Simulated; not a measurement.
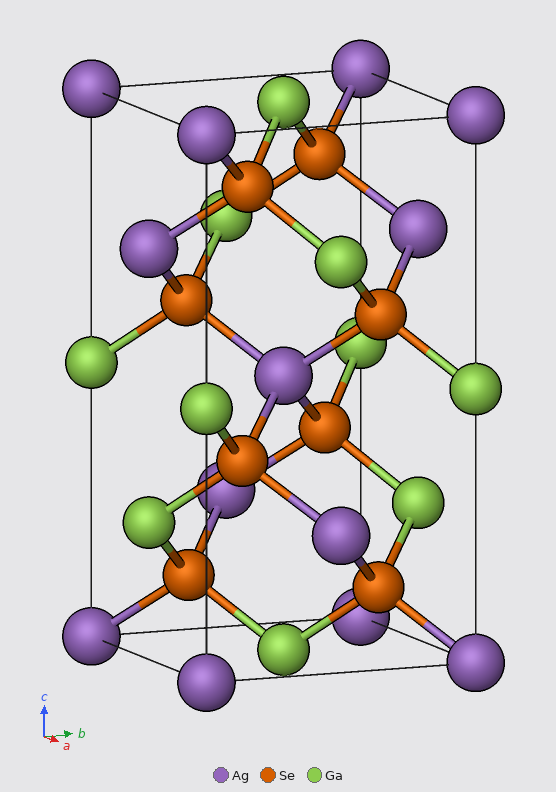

Shown here is a ball-and-stick view of the crystal, taken slightly off an axis. The conventional unit cell is drawn as a box. Cell: a = 5.96 Å, b = 5.96 Å, c = 11.31 Å, α = 90.00°, β = 90.00°, γ = 90.00°.

The picture shows a generated cell, made by putting these elements into a known structure type (the compound may or may not exist in this form); the geometry isn't optimised. The program was used for an electronic-structure calculation on it.

Question: Describe the arrangement of the atoms.

Answer: The solid is GaAgSe₂. It is body-centred tetragonal, space group I-42d (No. 122). This arrangement goes by the name chalcopyrite. The cell comprises 4 formula units: 4 Ga, 4 Ag, 8 Se. Ag is linked to four Se in a tetrahedral arrangement at about 2.6 Å. The Se atoms are each bonded to two Ag and two Ga in a tetrahedral arrangement (about 2.6 Å to Ag, 2.5 Å to Ga). Ga is coordinated by four Se in a tetrahedral arrangement at about 2.5 Å. The bonds build a three-dimensional framework.

The calculation used DFT, PAW plane waves, r2SCAN, with an energy cutoff of 500 eV, k-points about 0.24 Å⁻¹ apart, Methfessel-Paxton smearing of 0.033 eV, no spin polarisation.

Question: Classify it as metallic or gapped, with the value.

Answer: A semiconductor at this level, with a gap of 0.39 eV on the k-mesh.

Question: What are the atomic charges by Bader's partition?

Answer: Ga +1.04 e; Ag +0.32 e; Se -0.68 e.

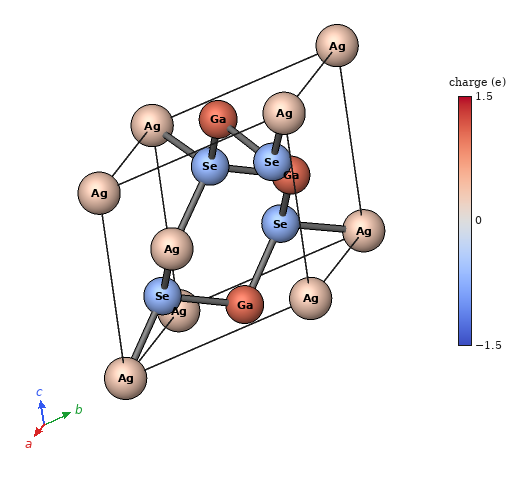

The atoms coloured by those charges. The run's cell of 8 atoms is drawn, so axes and origin can differ from the first picture.

Question: Do the forces and the stress vanish for this geometry?

Answer: No. The largest force is 1.09 eV/Å, on Se. The pressure is -0.7 GPa, so the cell would contract.

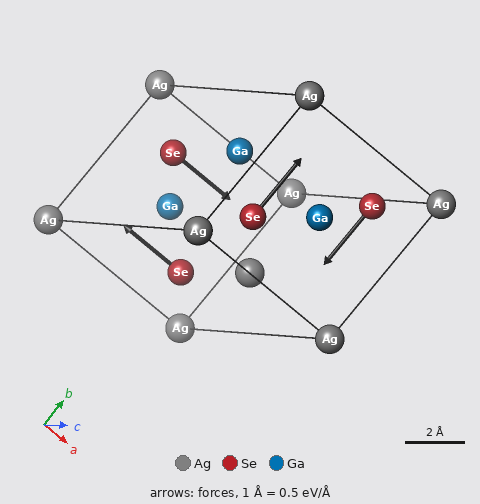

The forces as arrows. The run's cell of 8 atoms is drawn, so axes and origin can differ from the first picture.

Timing: the run behind this (8 atoms in its input) took 3.9 min of wall time on one thread (processor not recorded). The program was a development build.
